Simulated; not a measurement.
## Run report: Mo, geometry relaxation

- system: Mo (3 atoms in the cell)
- method: DFT, PBE, all-electron LAPW, scalar-relativistic, no spin polarisation

It belongs to a series of runs on one base structure; here: omega relaxed under pressure, LAPW. Figures and captions count atoms from 1; the log counts them from 0 in places.

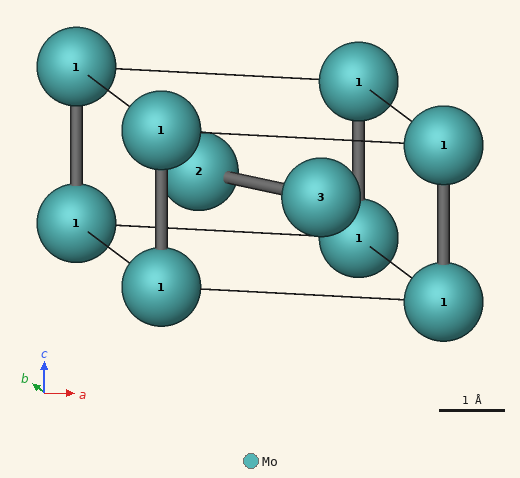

Figure 1. The starting structure (ball-and-stick view of the cell of the calculation, seen slightly off an axis; atoms are numbered from 1 in the order of the input). Near neighbours in the crystal (not all of them lie inside the picture): Mo has 2 Mo at 2.49 Å; Mo has 5 Mo at 2.49 to 2.59 Å.

Summary:

- outcome: converged
- space group (tolerance 0.01 Å): P6/mmm (191)
- electrons in bands: 96
- free energy: −330531.9087 eV
- Fermi energy: 25.263 eV
- pressure: 31.02 GPa
- final volume: 43.53 Å³
- largest force (length of the vector) at the end: under 0.001 eV/Å
- final cell: a = 4.490 Å, b = 4.490 Å, c = 2.493 Å, α = 90.00°, β = 90.00°, γ = 120.00°
- hardware: 1 thread of Arm Neoverse V1, 24 GiB of memory available, shared host
- wall time: 2.3 min
- peak memory: 0.68 GiB

The cell was relaxed to the target pressure of the input; what is minimised is then the enthalpy E + pV.

Input file:
```yaml
crystal:
  lattice:
    - [4.489737329, 0.0, 0.0]
    - [-2.2448686645, 3.8882265832, 0.0]
    - [0.0, 0.0, 2.4937519459]
  atoms:
    - { symbol: Mo, position: [0.0, 0.0, 0.0] }
    - { symbol: Mo, position: [0.3333333333, 0.6666666667, 0.5] }
    - { symbol: Mo, position: [0.6666666667, 0.3333333333, 0.5] }
kpoints:
  mp_grid: { grid: [9, 9, 12] }
scf:
  occupations: { method: fermi_dirac, width: 0.05 }
hamiltonian:
  xc: pbe
  pseudopotentials: { kind: all_electron, lapw: { basis_error: 0.0005 } }
output:
  forces: true
  stress: true
  eigenvalues: true
relax:
  f_tol: 0.005
  max_steps: 12
  cell: { p_target: 31.0, stress_tol: 0.03 }
```

Run as:
```bash
dft run input.yaml --threads 1 --pin off --max-ram 3584MiB --backend cpu --events-out ev --progress --plain --runs-dir out
```

Log:
```
The last accepted step is kept in [file] (removed where the run ends without a failure and the disk answers)
LAPW: plane waves up to 9.512 Å⁻¹, error target 5.0e-4 eV per atom; small_component_spin mean_spin; Mo in spheres of 1.209 Å, 32 of its electrons in bands, Dirac shells [] (how accurate: hamiltonian.pseudopotentials.lapw.basis_error, Limitations)
Engine: dft, aarch64-unknown-linux-gnu
Pseudopotentials: kind: all_electron
Pseudopotential: Mo, LAPW, valence charge 32, lapw/all_electron/scalar/gaussian/Mo, Koelling and Harmon's equation, gaussian nucleus
Functional definition: PBE
  parameter kappa = 0.804
  parameter beta = 0.06672455060314922
  exchange = pbe_x(kappa = kappa, mu = beta*pi^2/3)
  correlation = pbe_c(beta = beta)
Crystal: 3 atoms, lattice volume = 43.534 Å³
Basis set: ecut = 344.7056221463832 eV, 619 PW (Γ), exchange–correlation at level 2
Bands: 58, of which v1, the nominal top of the filled ones, is band 48 counted from 1 (47 counted from 0)
Symmetry: 24 space group operations
Space group: P6/mmm (ITA 191), of the structure as read, at distance tolerance 3.5e-5 Å
k-points: 84 of 972
Non-local potential: Mo, projectors of the file, none
Initial density: superposition of atomic densities (chi_scale 0.1, normalization cell)
Initial wavefunctions: plane waves of lowest kinetic energy (no species holds an atomic orbital)
Functional: x = pbe(κ = 0.804, μ = 0.2195149727645171), c = pbe(β = 0.06672455060314922)
iter 1 solved again at ethr=1.54e-3 eV; its pass at ethr=1.00e-1 eV (dr2=1.48e0 eV) is discarded
SCF iter   1: F=—  HF=-330533.255458 eV  |F-HF|=—  |Δ(HF+E_count)|=         —  Δρ=6.88e-2  dr2=1.48e0  ethr=1.54e-3  ⟨swp⟩=2.0  Hψ=30879  notcnv=0
preconditioner: auto → Kerker (q_TF=auto, 3.113 Å⁻¹)  [metal: Δε(μ)=0.001 eV  Ē_g=7.576 eV  σ=0.050 eV  W_gap=0.01  n_scr=26 (ndim 8)  ℏωp=23.9 eV  f_vac=0.000  D(μ)=3.74/eV (n_scr^D=44)]
SCF iter   2: F=—  HF=-330531.998306 eV  |F-HF|=—  |Δ(HF+E_count)|=    1.26e0  Δρ=3.36e-2  dr2=4.00e-1  ethr=1.54e-3  ⟨swp⟩=2.0  Hψ=15287  notcnv=0
SCF iter   3: F=—  HF=-330531.926203 eV  |F-HF|=—  |Δ(HF+E_count)|=   7.21e-2  Δρ=2.01e-2  dr2=2.30e-1  ethr=4.17e-4  ⟨swp⟩=2.0  Hψ=14543  notcnv=0
SCF iter   4: F=—  HF=-330531.915892 eV  |F-HF|=—  |Δ(HF+E_count)|=         —  Δρ=1.38e-2  dr2=1.13e-1  ethr=2.40e-4  ⟨swp⟩=2.0  Hψ=13114  notcnv=0
the basis was enlarged: its passes take 836.3 KiB over the memory plan, 1 of 1 planned eigensolver slots
SCF iter   5: F=—  HF=-330531.909972 eV  |F-HF|=—  |Δ(HF+E_count)|=   5.92e-3  Δρ=6.71e-3  dr2=2.28e-2  ethr=1.18e-4  ⟨swp⟩=2.0  Hψ=13269  notcnv=0
iter 6 solved again at ethr=1.63e-6 eV; its pass at ethr=2.37e-5 eV (dr2=1.56e-3 eV) is discarded
SCF iter   6: F=—  HF=-330531.909655 eV  |F-HF|=—  |Δ(HF+E_count)|=   3.16e-4  Δρ=1.81e-3  dr2=1.56e-3  ethr=1.63e-6  ⟨swp⟩=2.0  Hψ=24469  notcnv=0
SCF iter   7: F=—  HF=-330531.909711 eV  |F-HF|=—  |Δ(HF+E_count)|=   5.57e-5  Δρ=3.86e-4  dr2=5.74e-5  ethr=1.62e-6  ⟨swp⟩=2.0  Hψ=14502  notcnv=0
SCF iter   8: F=—  HF=-330531.909709 eV  |F-HF|=—  |Δ(HF+E_count)|=   2.02e-6  Δρ=3.75e-5  dr2=6.86e-7  ethr=5.98e-8  ⟨swp⟩=2.0  Hψ=14502  notcnv=0
SCF iter   9: F=-330531.909709 eV  HF=-330531.909709 eV  |F-HF|=1.67e-8  |Δ(HF+E_count)|=   8.01e-8  Δρ=7.26e-6  dr2=2.54e-8  ethr=7.14e-10  ⟨swp⟩=2.0  Hψ=14502  notcnv=0
SCF 1 converged in 9 iterations: F = -330531.909709 eV  dr2 = 2.54e-8
relax step   1: F+E_penalty+E_count = -330531.90970900 eV  Δ(F+E_penalty+E_count) = +0.000e0 eV  max|allowed force component| = 2.961e-16 eV/Å  Δτ_max = 0.0000 Å  P = +30.979 GPa  Ω = 43.534 Å³  (9 SCF iters, accepted)
Crystal: 3 atoms, lattice volume = 43.529 Å³
Basis set: ecut = 344.73241326036305 eV, 619 PW (Γ), exchange–correlation at level 2
Initial density: handed on by an earlier stage of this run
Initial wavefunctions: those handed on with the density
iter 1 solved again at ethr=5.53e-11 eV; its pass at ethr=1.00e-1 eV (dr2=5.31e-8 eV) is discarded
SCF iter   1: F=—  HF=-330531.908728 eV  |F-HF|=—  |Δ(HF+E_count)|=         —  Δρ=2.31e-5  dr2=2.40e-7  ethr=5.53e-11  ⟨swp⟩=5.0  Hψ=26564  notcnv=0
preconditioner: auto → Kerker (q_TF=auto, 3.113 Å⁻¹)  [metal: Δε(μ)=0.021 eV  Ē_g=7.262 eV  σ=0.050 eV  W_gap=0.10  n_scr=26 (ndim 8)  ℏωp=23.9 eV  f_vac=0.000  D(μ)=4.09/eV (n_scr^D=56)]
SCF iter   2: F=-330531.908728 eV  HF=-330531.908728 eV  |F-HF|=5.15e-8  |Δ(HF+E_count)|=   2.31e-7  Δρ=1.22e-5  dr2=7.54e-8  ethr=5.53e-11  ⟨swp⟩=3.0  Hψ=14929  notcnv=0
SCF 2 converged in 2 iterations: F = -330531.908728 eV  dr2 = 7.54e-8
relax step   2: F+E_penalty+E_count = -330531.90872762 eV  Δ(F+E_penalty+E_count) = +9.814e-4 eV  max|allowed force component| = 7.278e-16 eV/Å  Δτ_max = 0.0000 Å  P = +31.024 GPa  Ω = 43.529 Å³  (2 SCF iters, accepted)
iter 1 solved again at ethr=8.14e-11 eV; its pass at ethr=1.00e-1 eV (dr2=7.82e-8 eV) is discarded
SCF iter   1: F=—  HF=-330531.908728 eV  |F-HF|=—  |Δ(HF+E_count)|=         —  Δρ=1.21e-5  dr2=7.35e-8  ethr=8.14e-11  ⟨swp⟩=6.2  Hψ=28403  notcnv=0
preconditioner: auto → Kerker (q_TF=auto, 3.113 Å⁻¹)  [metal: Δε(μ)=0.021 eV  Ē_g=7.263 eV  σ=0.050 eV  W_gap=0.10  n_scr=26 (ndim 8)  ℏωp=23.9 eV  f_vac=0.000  D(μ)=4.10/eV (n_scr^D=56)]
SCF iter   2: F=-330531.908728 eV  HF=-330531.908728 eV  |F-HF|=2.35e-8  |Δ(HF+E_count)|=   1.31e-7  Δρ=8.24e-6  dr2=3.56e-8  ethr=7.65e-11  ⟨swp⟩=2.0  Hψ=14502  notcnv=0
SCF 3 converged in 2 iterations: F = -330531.908728 eV  dr2 = 3.56e-8
relax step   3: F+E_penalty+E_count = -330531.90872783 eV  Δ(F+E_penalty+E_count) = -2.109e-7 eV  max|allowed force component| = 7.772e-16 eV/Å  Δτ_max = 0.0000 Å  P = +31.024 GPa  Ω = 43.529 Å³  stress off target by 2.63e-2 GPa  SCF on the basis re-selected at this cell (its energy is not comparable with the rows above)  (2 SCF iters)
```

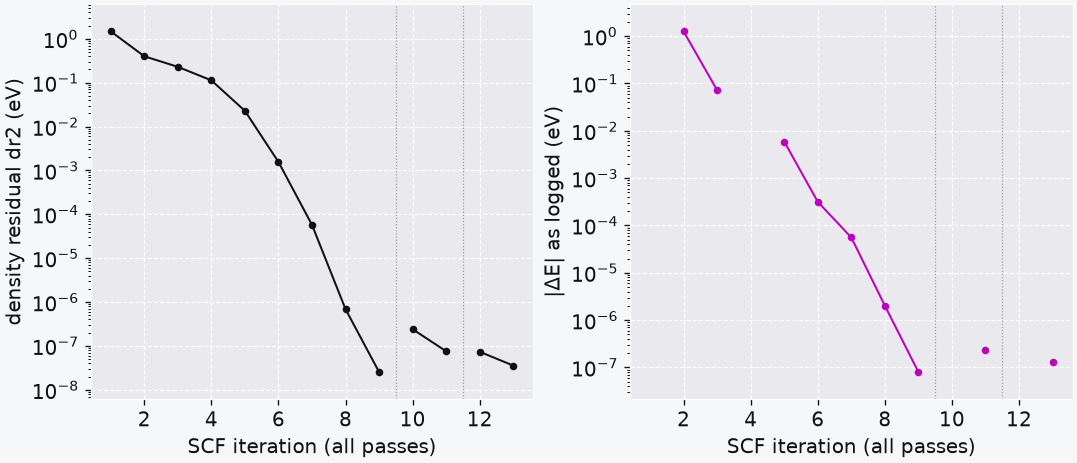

Figure 2. Convergence of the self-consistent field: density residual dr2 and size of the energy change against the SCF iteration. The dotted lines part the SCF passes of the relaxation: geometry steps, rejected trials and re-solves on a re-selected basis. The passes take 9, 2 and 2 iterations.

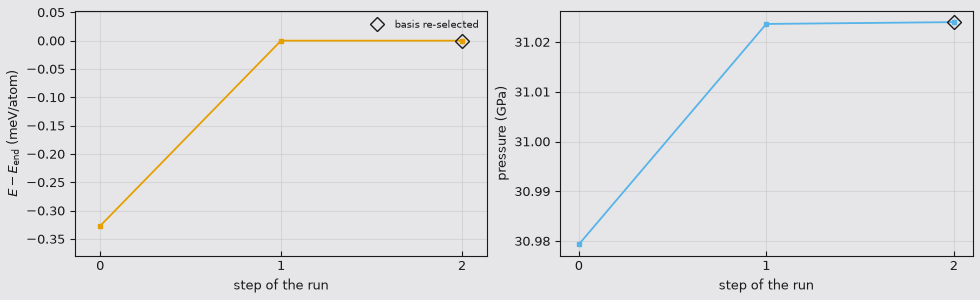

Figure 3. Progress of the relaxation, step by step (the first geometry is step 0 here and step 1 in the log). No atom moves by more than 0.005 Å. The lattice vectors keep their values. The space group stays P6/mmm (No. 191). Over 1 geometry step the energy rises by 0.3 meV per atom. All forces vanish by symmetry, so only the cell relaxes. The pressure goes from 30.98 to 31.02 GPa. A last SCF at the same geometry on a re-selected plane-wave basis shifts the energy by next to nothing (0.0 meV per atom). (Atoms are counted from 1 in the order of the input.)

```
basis re-selected at this cell: Δ(F+E_penalty+E_count) = -2.109e-7 eV, ΔP = +0.000 GPa vs the last step (what re-selecting the basis moved, after the strain that the cell walked since its last selection, with what the two solves' SCF thresholds leave and, on support functions, any second-order correction that the steps lacked; it is no measure of the basis error at this ecutwfc). This SCF's stress stands 2.63e-2 GPa from its target on what of the cell is left free (relax.cell.stress_tol is 3.00e-2 GPa) and its largest allowed force component is 7.77e-16 eV/Å (relax.f_tol is 5.00e-3 eV/Å): within both
SCF converged after 2 iterations
Free energy (F): -330531.908728 eV
Harris-Foulkes:  -330531.908728 eV  (|F-HF|=2.35e-8)
Internal energy: -330531.874614 eV  (E = F + TS)
E sigma→0 (E₀):  -330531.891671 eV
Entropy (-TS):   -0.034114 eV (-11.371 meV/atom)
Fermi energy:    25.262794 eV
--- Per-component energies (eV) ---
  E_band       = -14721.300877
  E_kinetic    = 342556.661838
  E_xc         = -10119.176386
  E_electrostatic = -662969.360066  (all electrons and nuclei)
  E_smearing   = -0.034114  (= −TS)
  E_closure    = 0.000000  (closes the sum)
  E_atoms      = -330500.769673  (free atoms, spherical and without spin; not in F)
  Σ components = -330531.908728   (vs F -330531.908728, Δ=0.00e0)
  Basis errors (estimates in eV, not in F): energy 1.7e-4 per atom: plane waves 1.5e-4 (8.4e-5 summed), levels above the bands 5.0e-94, relativity 4.0e-8, radial functions 1.6e-5, core shells 4.3e-11; eigenvalues (radial functions only) 2.8e-7; not estimated: angular momenta, meshes, grids; target (lapw.basis_error) 5.0e-4; muffin-tin radii Mo 1.209 Å
--- Forces (eV/Å), atoms counted from 1 ---
  atom   1  Mo     0.00000000    -0.00000000     0.00000000
  atom   2  Mo     0.00000000     0.00000000     0.00000000
  atom   3  Mo    -0.00000000    -0.00000000     0.00000000
  max |Σ_I F_I| component: 3.70e-17 eV/Å
--- Stress (GPa, compression-positive) ---
       31.022831       0.000000       0.000000
        0.000000      31.022831       0.000000
        0.000000       0.000000      31.026322
  P = ⅓ Tr σ = 31.0240 GPa (310.240 kbar)
--- Band table (eV; the first three rows and the last of 84) ---
  k-point 0: bands = ["-447.4866", "-447.2374", "-447.2374", "-350.2291", "-350.1720", "-350.1720", "-349.9714", "-349.9714", "-349.9273", "-349.9273", "-349.9273", "-349.9273", "-192.0926", "-192.0926", "-192.0819", "-192.0420", "-192.0420", "-191.8394", "-191.8394", "-191.8394", "-191.8394", "-191.8213", "-191.8213", "-191.7947", "-191.7947", "-191.7946", "-191.7946", "-35.7394", "-35.4720", "-35.2858", "-10.0801", "-10.0801", "-9.9320", "-9.9320", "-8.8285", "-8.8285", "-8.8157", "-8.5305", "-8.4348", "18.1047", "20.1117", "22.3528", "22.7491", "22.9946", "22.9946", "23.0522", "23.0522", "24.6880", "24.6880", "27.1186", "27.1186", "27.1859", "27.1859", "30.1626", "30.1626", "35.3445", "35.7299", "35.7622"]
  k-point 1: bands = ["-447.4866", "-447.2374", "-447.2374", "-350.2291", "-350.1720", "-350.1720", "-349.9714", "-349.9714", "-349.9273", "-349.9273", "-349.9273", "-349.9273", "-192.0926", "-192.0926", "-192.0819", "-192.0420", "-192.0420", "-191.8394", "-191.8394", "-191.8394", "-191.8394", "-191.8213", "-191.8213", "-191.7947", "-191.7947", "-191.7946", "-191.7946", "-35.7154", "-35.4563", "-35.2665", "-10.0607", "-10.0607", "-9.9037", "-9.9037", "-8.9604", "-8.8255", "-8.8255", "-8.6857", "-8.5761", "18.3478", "20.4873", "22.7826", "22.7826", "22.8137", "22.9146", "22.9146", "23.1150", "24.7072", "24.7072", "26.8590", "26.8590", "27.1397", "27.1397", "29.8396", "29.8396", "35.3983", "35.8134", "36.0696"]
  k-point 2: bands = ["-447.4866", "-447.2374", "-447.2374", "-350.2291", "-350.1720", "-350.1720", "-349.9714", "-349.9714", "-349.9273", "-349.9273", "-349.9273", "-349.9273", "-192.0926", "-192.0926", "-192.0819", "-192.0420", "-192.0420", "-191.8394", "-191.8394", "-191.8394", "-191.8394", "-191.8213", "-191.8213", "-191.7947", "-191.7947", "-191.7946", "-191.7946", "-35.6485", "-35.4139", "-35.2135", "-10.0075", "-10.0075", "-9.8241", "-9.8241", "-9.3437", "-9.0990", "-8.9524", "-8.8195", "-8.8195", "18.9941", "21.5034", "22.1682", "22.1682", "22.5074", "22.5074", "24.1325", "24.2214", "24.7979", "24.7979", "26.2168", "26.2168", "27.1496", "27.1496", "29.2439", "29.2439", "35.5420", "36.0482", "36.6445"]
  k-point 83: bands = ["-447.4866", "-447.2374", "-447.2374", "-350.2291", "-350.1720", "-350.1720", "-349.9714", "-349.9714", "-349.9273", "-349.9273", "-349.9273", "-349.9273", "-192.0926", "-192.0926", "-192.0818", "-192.0420", "-192.0420", "-191.8394", "-191.8394", "-191.8394", "-191.8394", "-191.8212", "-191.8212", "-191.7947", "-191.7947", "-191.7947", "-191.7946", "-35.3152", "-35.1391", "-35.1391", "-10.8604", "-10.6032", "-10.6032", "-9.7549", "-9.3725", "-9.3725", "-9.3200", "-9.3200", "-8.7039", "19.4101", "21.2628", "21.2628", "21.8514", "21.8514", "22.5923", "24.2069", "24.2069", "25.0227", "25.0227", "25.2660", "29.0336", "29.5835", "29.9937", "30.7792", "30.7792", "33.4396", "33.4396", "36.7719"]
--- Relaxed structure (2 steps of the walk, 2 accepted, 1 SCFs on fresh bases) ---
  F+E_penalty+E_count = -330531.90872783 eV   max|allowed force component| = 7.772e-16 eV/Å   (the final SCF, on the basis selected at the relaxed cell)
  cell:  # Å, volume = 43.5286 Å³
    - [4.489754802437862, 0.0, -3.2773657100302264e-34]
    - [-2.244877401218931, 3.888241715674373, 9.291123644205631e-35]
    - [-1.8203597489007586e-34, -4.5508993722518965e-35, 2.493441837783189]
  atoms:
    - { symbol: Mo, position: [-4.820229631041689e-35, 2.7517971427734426e-35, 3.9151427522754043e-35] }
    - { symbol: Mo, position: [0.3333333333333334, 0.6666666666666669, 0.5] }
    - { symbol: Mo, position: [0.6666666666666667, 0.3333333333333334, 0.5] }
```

Trajectory as extended XYZ (Å, eV, eV/Å), 3 frames, from step=1 to step=3:
```
3
Lattice="4.4897 0.0000 0.0000 -2.2449 3.8882 0.0000 0.0000 0.0000 2.4938" Properties=species:S:1:pos:R:3:forces:R:3 step=1 energy=-330531.90971 pressure_GPa=30.98
Mo    0.0000    0.0000    0.0000    0.0000   0.0000   0.0000
Mo    0.0000    2.5922    1.2469    0.0000   0.0000   0.0000
Mo    2.2449    1.2961    1.2469    0.0000   0.0000   0.0000
3
Lattice="4.4898 0.0000 0.0000 -2.2449 3.8882 0.0000 0.0000 0.0000 2.4934" Properties=species:S:1:pos:R:3:forces:R:3 step=2 energy=-330531.90873 pressure_GPa=31.02
Mo    0.0000    0.0000    0.0000    0.0000   0.0000   0.0000
Mo    0.0000    2.5922    1.2467    0.0000   0.0000   0.0000
Mo    2.2449    1.2961    1.2467    0.0000   0.0000   0.0000
3
Lattice="4.4898 0.0000 0.0000 -2.2449 3.8882 0.0000 0.0000 0.0000 2.4934" Properties=species:S:1:pos:R:3:forces:R:3 step=3 energy=-330531.90873 pressure_GPa=31.02
Mo    0.0000    0.0000    0.0000    0.0000   0.0000   0.0000
Mo    0.0000    2.5922    1.2467    0.0000   0.0000   0.0000
Mo    2.2449    1.2961    1.2467    0.0000   0.0000   0.0000
```
